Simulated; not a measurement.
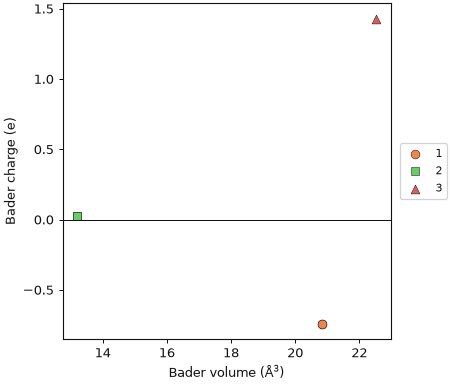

Bader charges of the atoms (positive: electrons lost), against the volumes of their basins.

Structure: LaCo₂As₂, space group I4/mmm (No. 139), 5 atoms in the cell; a = 3.95 Å, b = 3.95 Å, c = 6.43 Å, α = 72.10°, β = 72.10°, γ = 90.00°.

Method: DFT with PBE, PAW plane waves, spin-orbit coupling, 6×6×6 k mesh.

Question: Which number is which element?

Answer: 1 is As; 2 is Co; 3 is La. The Bader charges are La +1.43 e, Co +0.03 e and As −0.74 e.

The structure was built from a prototype or by substitution, so it need not be a known phase. The atoms aren't at rest in this cell (largest force 0.4 eV/Å), so the relaxed material can differ.

The run behind this (5 atoms in its input) took 1.9 min on 2 threads (processor not recorded). The program was a development build.
